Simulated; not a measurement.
**Single-point calculation of HoRh (part 3 of 3)**

HoRh (Pm-3m, 2 atoms in the cell); DFT, r2SCAN, plane waves, PAW; cutoff 420 eV, 10×10×10 k-mesh, Gaussian smearing of 0.05 eV, collinear spins. The structure was built on a prototype by a generator; it need not be a known phase. The run did not end well.

Geometry of the input (Å; fractional positions):
```
3.4228  0.0000  0.0000
0.0000  3.4228  0.0000
0.0000  0.0000  3.4228
Ho 0.0000  0.0000  0.0000
Rh 0.5000  0.5000  0.5000
```

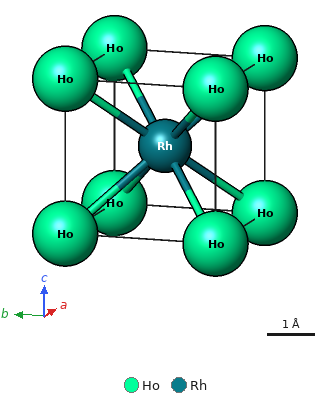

**Figure 1.** The structure as given in the input (ball-and-stick view of the cell of the calculation, seen at an oblique angle). An atom can appear more than once, as a periodic image.

What the program printed, continued
```
SCF iter   1: F=-17749.004190 eV  HF=-17749.004190 eV  |F-HF|=4.57e-9  |Δ(HF+E_count)|=         —  Δρ=2.28e-6 (↑2.28e-6 ↓1.75e-6)  dr2=5.10e-9  dr2_τ=1.36e-10  dr2_m=2.20e-10  M=3.906 μB ∫|m|=4.428 μB  β_m=1.20  ethr=1.36e-11  ⟨swp⟩=1.6  Hψ=16213  notcnv=0
preconditioner: auto → Kerker (q_TF=auto, 2.704 Å⁻¹)  [metal: Δε(μ)=0.009 eV  Ē_g=10.520 eV  σ=0.050 eV  W_gap=0.10  n_scr=18 (ndim 8)  ℏωp=31.0 eV  f_vac=0.000  D(μ)=1.38/eV (n_scr^D=6)]
spin=Collinear: Kerker preconditioning applied to the charge; magnetization (m = ρ↑ − ρ↓) channel mixes plain (no charge-response kernel on spin).
SCF iter   2: F=-17749.004190 eV  HF=-17749.004190 eV  |F-HF|=8.00e-11  |Δ(HF+E_count)|=  3.42e-10  Δρ=1.00e-6 (↑1.00e-6 ↓7.96e-7)  dr2=5.25e-10  dr2_τ=1.98e-11  dr2_m=9.33e-11  M=3.906 μB ∫|m|=4.428 μB  ethr=1.34e-11  ⟨swp⟩=5.0  Hψ=12345  notcnv=0
SCF 3 converged in 2 iterations: F = -17749.004190 eV  dr2 = 5.25e-10
Symmetry: 6 space group operations
k-points: 172 of 1000
iter 1 solved again at ethr=1.39e-12 eV; its pass at ethr=2.63e-6 eV (dr2=5.26e-10 eV) is discarded
SCF iter   1: F=-17749.004190 eV  HF=-17749.004190 eV  |F-HF|=8.37e-11  |Δ(HF+E_count)|=         —  Δρ=1.01e-6 (↑1.01e-6 ↓7.97e-7)  dr2=5.26e-10  dr2_τ=1.98e-11  dr2_m=9.35e-11  M=3.906 μB ∫|m|=4.428 μB  ethr=1.39e-12  ⟨swp⟩=1.1  Hψ=45474  notcnv=0
spin=Collinear: Kerker preconditioning applied to the charge; magnetization (m = ρ↑ − ρ↓) channel mixes plain (no charge-response kernel on spin).
SCF iter   2: F=-17749.004190 eV  HF=-17749.004191 eV  |F-HF|=1.03e-6  |Δ(HF+E_count)|=   3.35e-7  Δρ=4.48e-5 (↑1.49e-5 ↓4.48e-5)  dr2=8.35e-7  dr2_τ=5.76e-9  dr2_m=1.16e-7  M=3.906 μB ∫|m|=4.428 μB  ethr=2.63e-6  ⟨swp⟩=1.5  Hψ=31873  notcnv=0
SCF iter   3: F=-17749.004193 eV  HF=-17749.004193 eV  |F-HF|=1.29e-7  |Δ(HF+E_count)|=   2.50e-6  Δρ=1.31e-5 (↑6.56e-6 ↓1.31e-5)  dr2=9.22e-8  dr2_τ=4.79e-9  dr2_m=1.14e-8  M=3.906 μB ∫|m|=4.429 μB  ethr=2.63e-10  ⟨swp⟩=2.4  Hψ=31905  notcnv=0
SCF iter   4: F=-17749.031073 eV  HF=-17749.031036 eV  |F-HF|=3.70e-5  |Δ(HF+E_count)|=   2.68e-2  Δρ=7.11e-4 (↑4.27e-4 ↓7.11e-4)  dr2=1.81e-4  dr2_τ=5.21e-6  dr2_m=7.70e-5  M=3.942 μB ∫|m|=4.203 μB  ethr=5.34e-10  ⟨swp⟩=2.0  Hψ=55202  notcnv=0
SCF iter   5: F=-17749.031821 eV  HF=-17749.031858 eV  |F-HF|=3.75e-5  |Δ(HF+E_count)|=   8.22e-4  Δρ=2.21e-4 (↑1.01e-4 ↓2.21e-4)  dr2=4.50e-5  dr2_τ=6.03e-7  dr2_m=2.51e-6  M=3.946 μB ∫|m|=4.177 μB  ethr=1.03e-6  ⟨swp⟩=1.9  Hψ=28631  notcnv=0
SCF iter   6: F=-17749.031864 eV  HF=-17749.031865 eV  |F-HF|=4.95e-7  |Δ(HF+E_count)|=   6.32e-6  Δρ=3.20e-5 (↑9.07e-6 ↓3.20e-5)  dr2=5.37e-7  dr2_τ=5.54e-9  dr2_m=1.01e-7  M=3.945 μB ∫|m|=4.178 μB  ethr=1.50e-7  ⟨swp⟩=1.7  Hψ=21076  notcnv=0
SCF iter   7: F=-17749.031866 eV  HF=-17749.031866 eV  |F-HF|=1.03e-9  |Δ(HF+E_count)|=   9.12e-7  Δρ=2.57e-6 (↑2.57e-6 ↓2.42e-6)  dr2=2.57e-9  dr2_τ=2.24e-10  dr2_m=1.23e-9  M=3.945 μB ∫|m|=4.179 μB  ethr=2.63e-10  ⟨swp⟩=2.6  Hψ=31075  notcnv=0
SCF iter   8: F=-17749.031866 eV  HF=-17749.031866 eV  |F-HF|=1.01e-9  |Δ(HF+E_count)|=  3.64e-11  Δρ=2.56e-6 (↑2.56e-6 ↓2.42e-6)  dr2=2.57e-9  dr2_τ=2.24e-10  dr2_m=1.23e-9  M=3.945 μB ∫|m|=4.179 μB  ethr=6.76e-12  ⟨swp⟩=1.9  Hψ=38341  notcnv=0
SCF 4 converged in 8 iterations: F = -17749.031866 eV  dr2 = 2.57e-9
iter 1 solved again at ethr=6.76e-12 eV; its pass at ethr=3.10e-3 eV (dr2=2.57e-9 eV) is discarded
SCF iter   1: F=-17749.031866 eV  HF=-17749.031866 eV  |F-HF|=1.01e-9  |Δ(HF+E_count)|=         —  Δρ=2.56e-6 (↑2.56e-6 ↓2.42e-6)  dr2=2.57e-9  dr2_τ=2.24e-10  dr2_m=1.23e-9  M=3.945 μB ∫|m|=4.179 μB  β_m=1.20  ethr=6.76e-12  ⟨swp⟩=2.0  Hψ=37448  notcnv=0
preconditioner: auto → Kerker (q_TF=auto, 2.704 Å⁻¹)  [metal: Δε(μ)=0.028 eV  Ē_g=10.530 eV  σ=0.050 eV  W_gap=0.31  n_scr=18 (ndim 8)  ℏωp=31.0 eV  f_vac=0.000  D(μ)=1.46/eV (n_scr^D=6)]
spin=Collinear: Kerker preconditioning applied to the charge; magnetization (m = ρ↑ − ρ↓) channel mixes plain (no charge-response kernel on spin).
SCF iter   2: F=-17749.031866 eV  HF=-17749.031866 eV  |F-HF|=1.17e-9  |Δ(HF+E_count)|=   2.54e-9  Δρ=1.53e-6 (↑1.10e-6 ↓1.53e-6)  dr2=8.33e-10  dr2_τ=3.17e-11  dr2_m=1.63e-10  M=3.945 μB ∫|m|=4.179 μB  ethr=6.76e-12  ⟨swp⟩=5.6  Hψ=28854  notcnv=0
SCF 5 converged in 2 iterations: F = -17749.031866 eV  dr2 = 8.33e-10
SCF converged after 2 iterations
Stability not told: the SCF's own minimisation came to no verdict on its close; the lowest value that the minimisation read is 7.0e-3 (residual 1.1e-4): no lower mode is shown, and none is ruled out
Magnetization: 3.9450 μB (20.9725 up, 17.0275 down)
Absolute magnetization: 4.1698 μB (∫|ρ↑−ρ↓|, with the PAW one-centre terms)
Spin contamination: 0.0713 ħ² per cell (⟨S²⟩ above its minimum at these occupations)
Per-site moments (μB) at R_I (Å): [(3.9895528111816776, 1.2227314469184711), (-0.10901376540580152, 1.2227314469184711)]
Free energy (F): -17749.031866 eV
Harris-Foulkes:  -17749.031866 eV  (|F-HF|=1.17e-9)
Internal energy: -17749.030035 eV  (E = F + TS)
E sigma→0 (E₀):  -17749.030950 eV
Entropy (-TS):   -0.001830 eV (-0.915 meV/atom)
Fermi energy:    17.484565 eV
--- Per-component energies (eV) ---
  E_band       = -99.295341
  E_kinetic    = 951.390747
  E_local      = -5141.632148  (includes V_loc(G=0)·N_el)
  E_nonlocal   = 959.071446
  E_hartree    = 2063.484581
  E_xc         = -408.102728
  E_vxc        = -568.914478  (∫ρ·V_xc dr)
  E_paw        = -10612.147792  (= ΣΔE_a)
  E_vpaw       = -462.074822  (= ΣTr[D̂ρ^β])
  E_aug_tail   = 0.000943  (compensation charges beyond the density's cutoff)
  E_vtau       = 35.894404  (kinetic-family band-sum trace: ∫τ·v_τ [+ j·A + Jᵃ·Aᵃ] dr)
  E_ewald      = -5561.288897
  E_core_change = 0.193812  (= ΣΔE_core)
  E_smearing   = -0.001830  (= −TS)
  E_closure    = 0.000000  (closes the sum)
  Σ components = -17749.031866   (vs F -17749.031866, Δ=0.00e0)
--- Forces (eV/Å), atoms counted from 1 ---
  atom   1  Ho    -0.00000000     0.00000000     0.00000000
  atom   2  Rh    -0.00000000    -0.00000000     0.00000000
  max |Σ_I F_I| component: 5.89e-29 eV/Å
--- Stress (GPa, compression-positive) ---
       -3.515497       0.044967       0.044638
        0.044638      -3.515497       0.044967
        0.044967       0.044638      -3.515497
  P = ⅓ Tr σ = -3.5155 GPa (-35.155 kbar)
--- Band table (eV; the first three rows and the last of 344) ---
  k-point 0 ↑: bands = ["-62.7526", "-33.4329", "-29.8645", "-29.8540", "-29.8540", "-7.3272", "-7.2862", "-7.2862", "10.9599", "11.8725", "11.8725", "11.8865", "11.8952", "13.1079", "13.1079", "13.1606", "13.4822", "13.4822", "15.6813", "15.7028", "15.7028", "19.9560", "19.9560", "23.9315", "23.9561", "23.9561"]
  k-point 1 ↑: bands = ["-62.7524", "-33.4312", "-29.8651", "-29.8552", "-29.8537", "-7.3562", "-7.3027", "-7.2836", "11.1619", "11.8643", "11.8705", "11.8828", "11.8939", "13.0953", "13.1030", "13.1519", "13.5818", "13.6143", "15.6726", "15.6909", "15.7388", "19.7954", "20.0012", "23.0947", "23.1094", "23.8651"]
  k-point 2 ↑: bands = ["-62.7521", "-33.4267", "-29.8682", "-29.8570", "-29.8529", "-7.4738", "-7.3019", "-7.2767", "11.7354", "11.8370", "11.8652", "11.8762", "11.9010", "13.0728", "13.0957", "13.1331", "13.8462", "13.9532", "15.6417", "15.6646", "15.8474", "19.3609", "19.9779", "21.8917", "21.9046", "23.6480"]
  k-point 171 ↓: bands = ["-62.8586", "-31.2456", "-30.0027", "-29.9990", "-29.9990", "-6.2174", "-6.2009", "-6.2009", "14.8530", "14.9078", "14.9078", "14.9220", "14.9275", "14.9275", "16.6785", "16.6821", "16.6821", "16.7422", "16.7422", "17.9508", "18.1507", "18.1507", "18.1666", "23.1345", "25.8365", "25.8365"]
Error: SIGTERM received: cancelled ahead of the end of the searches for a lower state and the checks behind the self-consistent cycle: the result that stood is reported, with what was made of it, and may lie above the state on which the run would have ended. A resume of [file] goes on from the state saved last, or from a result that was left at `state.next`, and makes the searches and checks that nothing else bars: give the resume the same folder of runs
Name the folder of runs with --runs-dir
```

Run time: the run behind this (2 atoms in its input) was stopped at its time limit after 3.8 min of wall time on 2 threads of Arm Neoverse V2, with a peak memory of 1.2 GiB. Command: `dft run input.yaml --threads 2 --pin off --max-ram 2662MiB --backend cpu --events-out ev --progress --plain --runs-dir out`. The host was shared with other jobs. The program was a development build.
